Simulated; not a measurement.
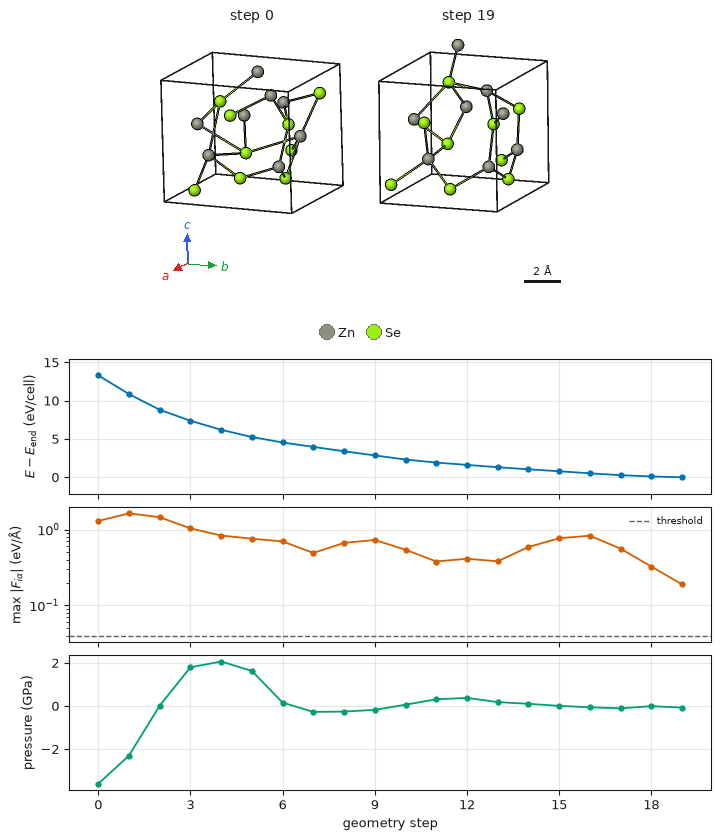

First and last geometry of a relaxation of an amorphous cell of composition ZnSe (coarse preliminary run), with the history of the run. Style: ball-and-stick. Shown: the cell of the calculation, slightly off an axis.

Case: atoms packed at random at 1.16 times the crystal's volume.

Method: DFT r2SCAN, scalar-relativistic, plane waves, PAW. Settings: plane-wave cutoff 500 eV; k-point mesh 2 × 2 × 2; occupations gaussian; smearing width 0.1 eV; mesh shifted by (0.5, 0.5, 0.5); no spin polarisation; cell and atoms relaxed; force threshold 0.04 eV/Å; at most 70 steps.

Did the run converge, and what did it change?

Answer. The run was cut off at its time limit before the relaxation converged, so the last structure is only a point on the way. The atom that moves furthest relative to the cell is a Zn atom (1.89 Å along [−1 −1 1]). By element the largest moves are Zn 1.89 Å, Se 1.66 Å. The drawn cell changes as follows: a 7.449 → 7.128 Å (−4.3 %), b 7.956 → 7.245 Å (−8.9 %), c 7.147 → 7.120 Å (−0.4 %), α 88.7° → 87.8°, β 86.1° → 88.7°, γ 87.1° → 89.3°; the volume changes by −13.0 %. Among the contacts that change: Se–Zn 5.536 → 2.409 Å, Se–Zn 5.435 → 2.623 Å, Se–Zn 5.334 → 2.594 Å, Se–Zn 2.945 → 5.124 Å. New near contacts form: Se–Zn (3.33 → 2.36 Å), Se–Zn (3.45 → 2.54 Å), Se–Zn (3.68 → 2.39 Å), Se–Zn (3.96 → 2.43 Å). Near contacts open: Se–Zn (2.87 → 4.31 Å), Se–Zn (2.92 → 4.05 Å). Among the angles between lasting bonds that change: Zn–Se–Zn 68.9° → 124.4°, Zn–Se–Zn 157.6° → 105.9°, Se–Zn–Se 84.4° → 126.0°. After 19 geometry steps the energy has fallen by 13.316 eV per cell of the calculation. The largest force component goes from 1.3 to 0.19 eV/Å. Pressure: −3.61 GPa at the start and −0.07 GPa at the end. Cost: 9 min on 2 threads of Intel(R) Xeon(R) 6975P-C (Granite Rapids) (shared host), peak memory 1.7 GiB.

Limits of the set-up: the periodic images lie only 7.1 Å apart, so the values are limited by the cell's size.
